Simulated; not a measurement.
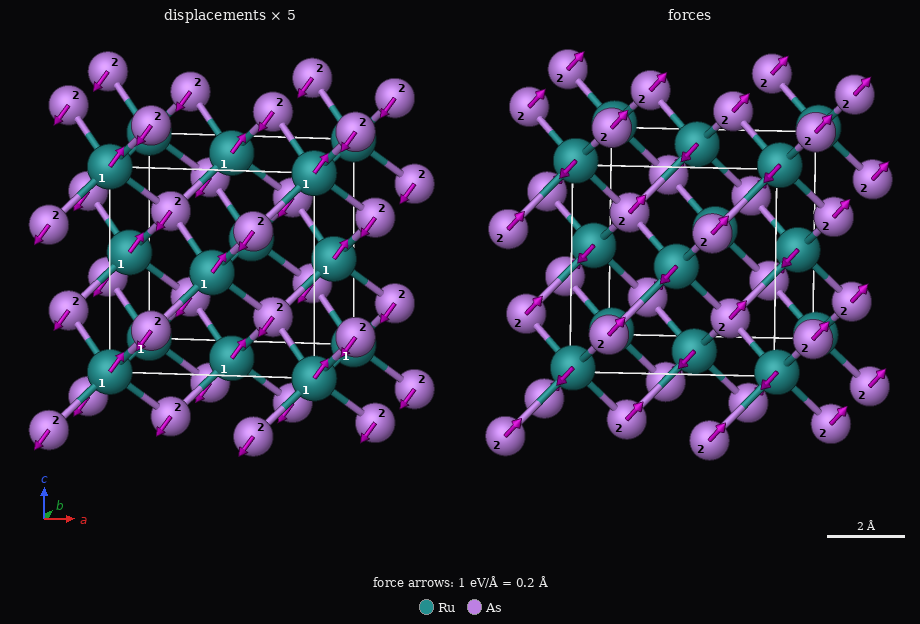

Left: crystalline AsRu (built on the zincblende type), with purple arrows for the displacements applied to it (without the part that the change of the cell carries along). Right: the displaced structure with the computed forces. Besides, the cell is strained by +2.3 % along [1 2 3], +0.3 % roughly along [3 −2 0], −1.9 % roughly along [1 1 −1] (volume +0.6 %). Style: ball-and-stick. Shown: the conventional cell (4 times the calculation's cell), slightly off an axis. Lengths and directions refer to the drawn axes.

These are results of DFT r2SCAN, scalar-relativistic, plane waves, PAW, not measurements. (plane-wave cutoff 500 eV; k-point mesh 10 × 10 × 10; occupations gaussian; smearing width 0.05 eV; no spin polarisation)

Q: How do the forces relate to the distortion?

A: Atoms are displaced by 0.13 Å relative to the cell: As2 0.13 Å along [−2 −1 −3], Ru1 0.13 Å along [2 1 3]. No relaxation follows. Some distances before and after: As–Ru 2.351 → 2.177 to 2.641 Å. The space group (tolerance 0.01 Å) goes from F-43m (No. 216) to P1 (No. 1). The energy rises by 254 meV per atom. Pressure: 0.0 GPa before, 4.7 GPa after. The principal stresses (compression positive) are 21.5 GPa along [2 −3 2], 4.0 GPa along [1 0 −1], −11.6 GPa roughly along [1 1 1]. The largest forces, 3.5 eV/Å, act on Ru1 and As2; on As2 it points along [3 −1 3]. The forces mostly point back along the displacements (cosine −0.93).

Timing: of two timed runs behind this (r2SCAN single point; inputs of 2 atoms), the shorter took 4.3 s of wall time and the longer 39 s, on 2 threads of Arm Neoverse V1. Launch command: `dft run input.yaml --threads 2 --pin off --max-ram 2662MiB --backend cpu --events-out ev --progress --plain --runs-dir out`. The hosts were shared, so the times are rough. The program was a development build.
